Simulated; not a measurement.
Na (P6_3/mmc, No. 194): a calculation's starting geometry; the starting structure was generated, so it need not be a known form of this composition.

```
Na
1.0
     3.82079    0.00000    0.00000
    -1.91039    3.30890    0.00000
     0.00000    0.00000    6.23963
Na
2
Cartesian
  0.0000 2.2059 1.5599
  1.9104 1.1030 4.6797
```

What will a HAADF-like image along [201] show? The image is simulated as a sum over atoms of Z^1.6, blurred by a 0.93 Å probe (no channelling). The probe carries 25 % of its weight in a tail 2.5 times as wide.

The columns repeat on a centred rectangular net of 2.42 × 6.62 Å (plane group c2mm). All columns are alike (Na). The shortest distance between visible columns is 1.64 Å in projection. Along the beam the structure repeats every 9.87 Å (by the cell; the image doesn't show it).

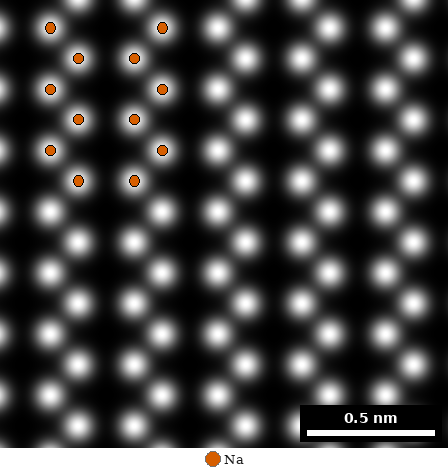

The simulated image, with the columns of the model marked in one corner.

Cost: the calculation behind this (2 atoms in its input) took 2.5 s of wall time on 2 threads (processor not recorded). The program was a development build.
